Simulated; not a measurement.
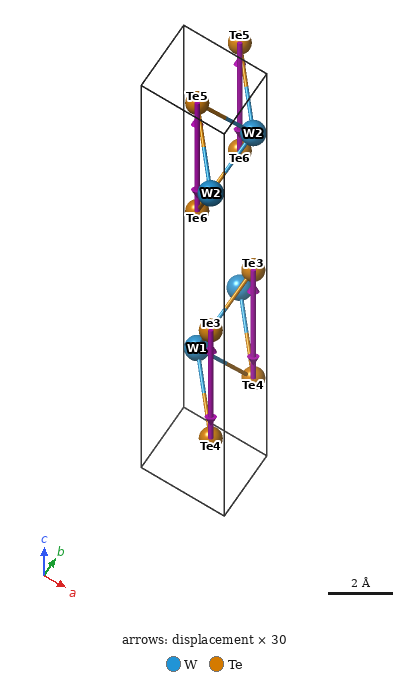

A relaxation of solid Te₂W (built on the 2H (MoS2) bulk type). The starting structure is drawn; purple arrows show the displacements (the part carried along by the change of the cell is left out), magnified 30 times.

The picture is a ball-and-stick view of the cell of the calculation, repeated 1 × 2 × 1 with one cell outlined, seen from a free direction.

The calculation used an electronic-structure code, DFT, PBE-D3(BJ), plane waves, PAW. Settings: plane-wave cutoff 420 eV; k-point mesh 6 × 6 × 2; occupations fermi dirac; smearing width 0.02 eV; no spin polarisation; cell and atoms relaxed; force threshold 0.005 eV/Å.

Question: Atoms of which element are displaced furthest, and by how much?

Answer: Tellurium: up to 0.12 Å, against 0.00 Å for tungsten.

Question: Describe the change and its energy.

Answer: The largest moves relative to the cell, 0.12 Å, are those of Te3, Te4, Te5 and Te6. Te3 goes along −c. W stays in place. Cell: a = b 4.045 → 3.501 Å (−13.4 %), c 13.965 → 13.729 Å (−1.7 %). Volume −26.3 %. Some distances before and after: Te3–Te3 4.045 → 3.501 Å, W1–Te3 3.058 → 2.723 Å. Among the angles between lasting bonds that change: Te3–W1–Te4 80.4° → 84.2°, Te3–W1–Te3 82.8° → 80.0°, W1–Te3–W1 82.8° → 80.0°. The space group stays P6_3/mmc (No. 194). After 8 accepted moves (9 points after the start) the energy has fallen by 4.594 eV per cell of the calculation. The largest force component goes from 2.8 to 0.00069 eV/Å. Pressure: −18.20 GPa at the start and −0.01 GPa at the end. At 1 point the geometry stayed and the basis and grid were re-selected for the new cell (energy shift of 5.5 meV per cell of the calculation at most each time). Cost: 23 s on 2 threads of AMD EPYC 7R13 Processor (Zen 3), on a shared host, peak memory 0.77 GiB.
